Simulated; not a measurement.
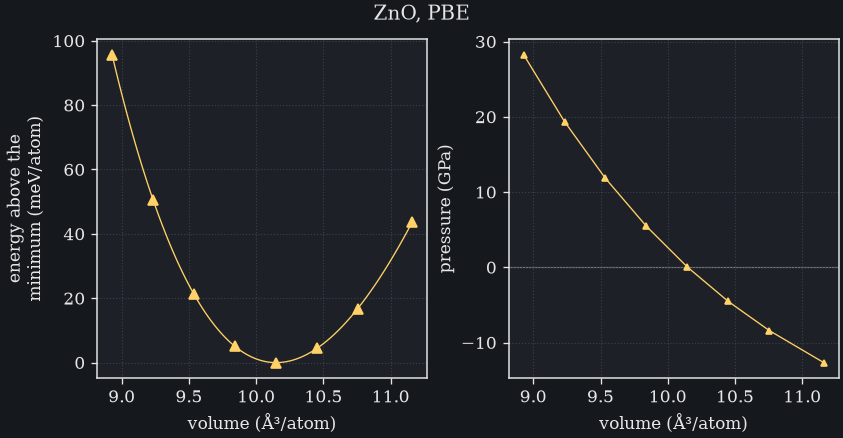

Plotted: energy above the minimum and pressure against volume for ZnO, space group Fm-3m (No. 225) (cell built by us, not taken from a database).

Cell as given: a = 3.062 Å, b = 3.062 Å, c = 3.062 Å, α = 60.00°, β = 60.00°, γ = 60.00°; 2 atoms.

Calculation: third-order Birch-Murnaghan fit to density functional energies at scaled volumes of the given relaxed cell, shape and atoms relaxed at each volume (as far as symmetry leaves them free); energies count from the fitted minimum; plane waves with PAW datasets, Γ-centred k mesh. Level: PBE, no spin polarisation.

wave cutoff 420 eV; k mesh 12×12×12; occupations Gaussian; smearing width 0.02 eV.

Q: How stiff is the solid, and where is its volume at rest?

A: A third-order Birch–Murnaghan fit gives V0 = 10.15 Å³/atom, B0 = 165 GPa and B′ = 4.5.

Q: What does the pressure do across the range?

A: It falls from 28.27 GPa at volume 8.928 Å³/atom to −12.67 GPa at 11.160 Å³/atom, and changes sign near 10.15 Å³/atom.

Caveats: a crossing between the sampled k points may be missed.

Wall times with 2 atoms in the input, where recorded: PBE single point (7 runs), 1 to 1.4 s each; PBE cell relaxation, 2.8 s. They ran on one thread of Arm Neoverse V2. Each time covers all that its run computed. The hosts were shared, and the program was a development build.
